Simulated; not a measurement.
In5Ga3As8

Input

```
crystal:
  lattice:
    - [0.0, 5.9064, 5.9064]
    - [5.9064, 0.0, 5.9064]
    - [5.9064, 5.9064, 0.0]
  atoms:
    - { symbol: In, position: [-0.0005041335, 0.0005041335, -0.0005041335] }
    - { symbol: In, position: [-0.0005041335, 0.0005041335, 0.5005041335] }
    - { symbol: In, position: [0.0, 0.5, 0.0] }
    - { symbol: Ga, position: [-0.0006497416, 0.4993502584, 0.5006497416] }
    - { symbol: As, position: [0.1411129578, 0.1196106203, 0.119638211] }
    - { symbol: As, position: [0.1349030789, 0.1346543807, 0.6152212702] }
    - { symbol: As, position: [0.119638211, 0.619638211, 0.1411129578] }
    - { symbol: As, position: [0.119638211, 0.619638211, 0.6196106203] }
    - { symbol: Ga, position: [0.5006497416, 0.0006497416, -0.0006497416] }
    - { symbol: Ga, position: [0.5, 0.0, 0.5] }
    - { symbol: In, position: [0.5005041335, 0.4994958665, -0.0005041335] }
    - { symbol: In, position: [0.5005041335, 0.4994958665, 0.5005041335] }
    - { symbol: As, position: [0.6152212702, 0.1152212702, 0.1349030789] }
    - { symbol: As, position: [0.6152212702, 0.1152212702, 0.6346543807] }
    - { symbol: As, position: [0.6196106203, 0.6411129578, 0.119638211] }
    - { symbol: As, position: [0.6346543807, 0.6349030789, 0.6152212702] }
scf:
  occupations: { method: gaussian, width: 0.01 }
  n_extra_bands: 12
output:
  eigenvalues: true
  eigenstates: { kpoints: [[0, 0, 0]], e_range: [-2, 2] }
  write_density: true
  write_potential: true
  elf: true
  volumetric_format: npy
hamiltonian:
  xc: hse06
kpoints:
  mp_grid: { grid: [3, 3, 3] }
```

Command:

```sh
dft run input.yaml --threads 16 --pin off --max-ram 49152MiB --backend cpu --events-out ev --progress --plain --runs-dir out
```

Below, planes, directions and counts refer to the conventional cell (a = 8.35 Å, b = 8.35 Å, c = 11.81 Å, α = 90.00°, β = 90.00°, γ = 90.00°).

Space group I-4m2; a generated structure, not necessarily the stable one.

Theory: DFT HSE06, scalar-relativistic, plane waves, PAW.

The density is the valence pseudo-density of a PAW calculation; it isn't the true density close to the nuclei.

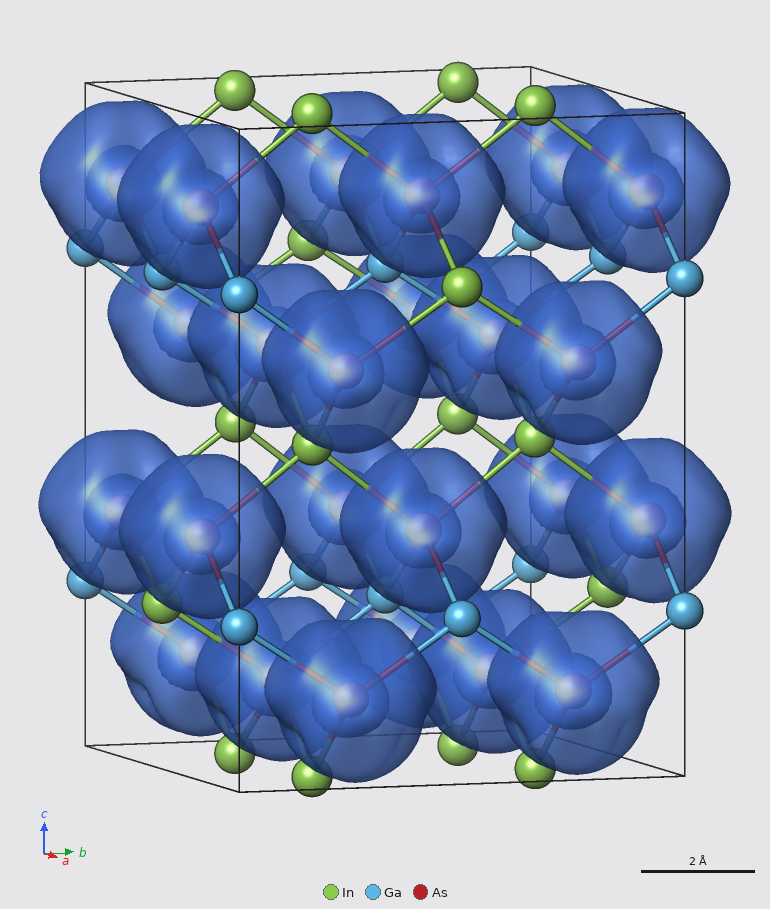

Figure 1. Isosurface of the ELF at 0.55 (blue), seen at an oblique angle. Core shells and regions of very low density are left out. Sticks mark near contacts.

**Identify the bonds, lone pairs and shells in this picture.**

The ELF exceeds this value in 16 regions on As in which the atom's valence shell and bonds are merged, counted in one cell of 32 atoms. Any copies at cell faces, edges or corners count once. Profiles from the grid: Ga–As (2.45 Å): the ELF peaks at about 0.80 between the atoms (localised, covalent bonding). In–As (2.60 Å): the ELF peaks at about 0.75 between the atoms, as expected for a shared electron pair.

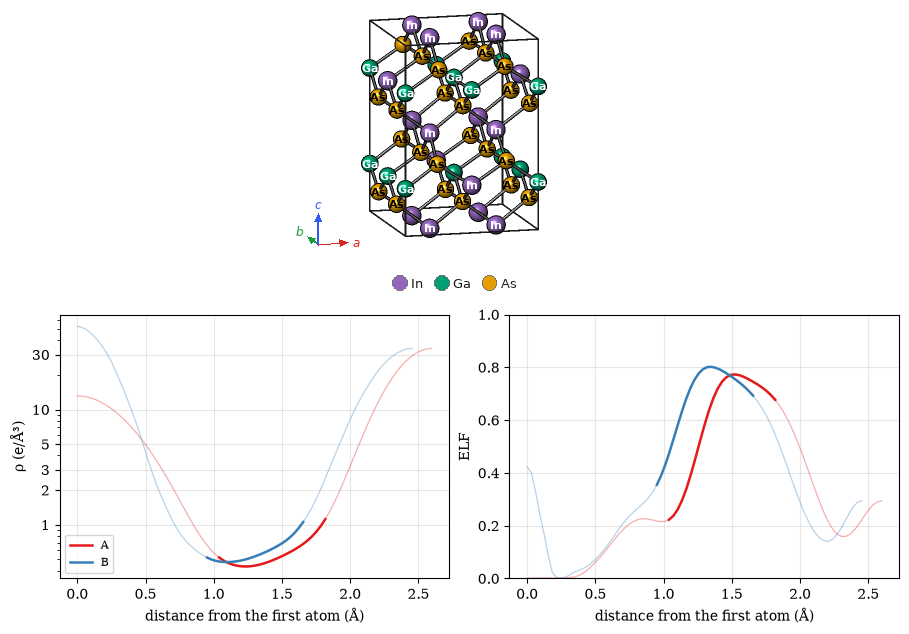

Figure 2. Valence charge density (pseudo) and ELF along straight lines between neighbouring atoms. Thin, pale parts lie inside the atomic spheres. The structure is drawn too.

**Which curve belongs to which contact (Ga–As and In–As)? The first atom named is at distance zero.**

Curve A: In–As (2.60 Å): ρ is about 0.44 e/Å³ halfway; the ELF peaks at about 0.75 between the atoms: a covalent bond. Curve B: Ga–As (2.45 Å): ρ at the midpoint is about 0.5 e/Å³; the ELF peaks at about 0.80 between the atoms, as expected for a shared electron pair.

**Does the calculation give a band gap?**

It is gapped, with a Kohn–Sham gap of 0.62 eV on the k-point mesh (the band edges may lie off the mesh, which would make the gap smaller).

Cost: the HSE06 single point behind this (16 atoms in its input) took 7.6 min of wall time on 16 threads of AMD EPYC (Zen 3), with a peak memory of 7.2 GiB. The host was shared, and the program was a development build.
